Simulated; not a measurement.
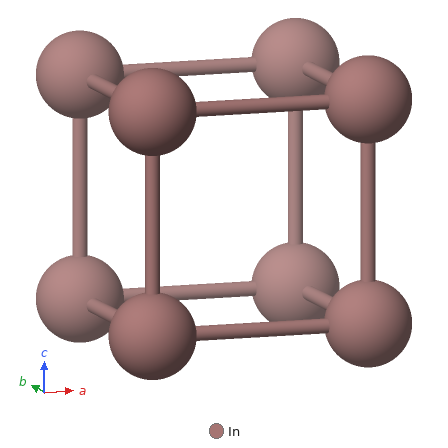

System: In, space group Pm-3m (No. 221). The picture shows the conventional cell.

Starting cell:
```cif
data_structure
_symmetry_space_group_name_H-M 'P 1'
_symmetry_Int_Tables_number 1
_cell_length_a 3.0437
_cell_length_b 3.0437
_cell_length_c 3.0437
_cell_angle_alpha 90.000
_cell_angle_beta 90.000
_cell_angle_gamma 90.000
_cell_volume 28.20
loop_
_atom_site_label
_atom_site_type_symbol
_atom_site_fract_x
_atom_site_fract_y
_atom_site_fract_z
_atom_site_occupancy
In1 In 0.00000 0.00000 0.00000 1
```

Computed with an electronic-structure code: plane-wave DFT, scalar-relativistic PAW made under PBE with cores redone for the functional, no dispersion; the given relaxed cell is scaled uniformly, energy at zero smearing counts from the unscaled cell, pressure at the given Fermi-Dirac smearing is positive in compression. Level: r2SCAN, no spin polarisation.

wave cutoff 500 eV; smearing width 0.1 eV; k mesh 12×12×12.

V(given) is 28.20 Å³/atom.

Predict the energy change per atom and pressure against V/V(given). The V/V(given) takes the values 0.88, 0.92, 0.96, 1.00, 1.04, 1.08, 1.12.

A third-order Birch–Murnaghan fit gives V0 = 28.08 Å³/atom, B0 = 39.6 GPa and B′ = 5.8. The energy change per atom is 61.97 meV at V/V(given) 0.88 and 41.36 meV at 1.12; the lowest computed point is at V/V(given) 1.00 (0.00 meV). The pressure falls from 6.84 GPa at V/V(given) 0.88 to −3.24 GPa at 1.12, and changes sign near 1.00.

```
V/V(given)  energy change per atom (meV)  pressure (GPa)
      0.88                         61.97            6.84
      0.92                         24.31            3.97
      0.96                          4.88            1.68
      1.00                          0.00           -0.11
      1.04                          6.35           -1.47
      1.08                         20.86           -2.47
      1.12                         41.36           -3.24
```

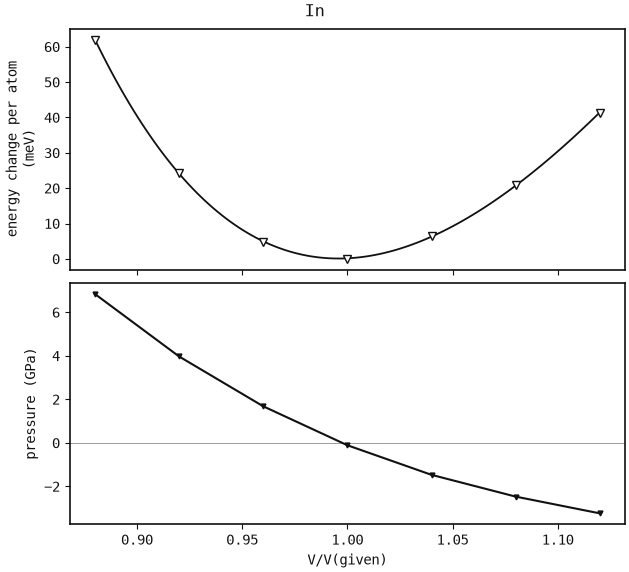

Run times: 7 timed runs behind this (r2SCAN equation of state) took 5.7 to 8 s of wall time each (median 6.5 s), on one thread of Intel Xeon Platinum 8259CL (Skylake/Cascade Lake). Launch command: `dft run input.yaml --threads 1 --pin off --max-ram 3584MiB --backend cpu --events-out ev --progress --plain --runs-dir out`. The hosts were shared, so the times are rough. The program was a development build.
